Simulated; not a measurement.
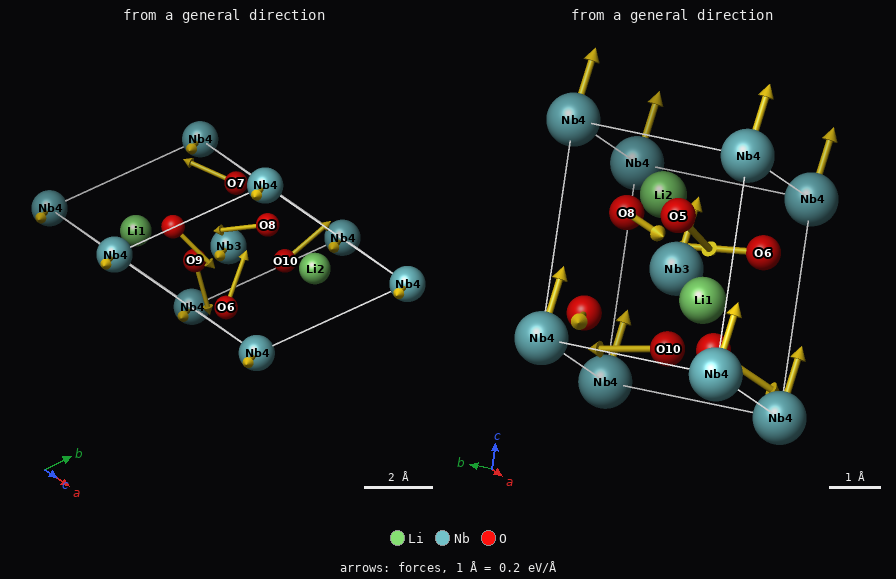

Shown here is a spheres-only view of the crystal, taken from two general directions. The cell (the run's own, in a reduced setting) is drawn as a box. The arrows are the computed forces on the atoms.

System: LiNbO$_{3}$. The calculation used an electronic-structure code, DFT, HSE06, plane waves, PAW, with a 420 eV plane-wave basis, k-points about 0.37 Å⁻¹ apart, no spin polarisation.

Question: Is the structure at rest?

Answer: No. The atoms still feel forces of up to about 0.3 eV/Å, far above a usual threshold of 0.01 to 0.03 eV/Å.

Origin of the cell: a structure type filled with these elements by a generator (whether the compound takes this form wasn't checked). Earlier steps of the study may have refined or changed the cell and positions. A calculation with the program used it as input.

Timing: the HSE06 single point behind this (10 atoms in its input) took 67 s of wall time on 4 threads of AMD EPYC 9R45 (Zen 5), with a peak memory of 1.8 GiB. The host was shared, and the program was a development build.
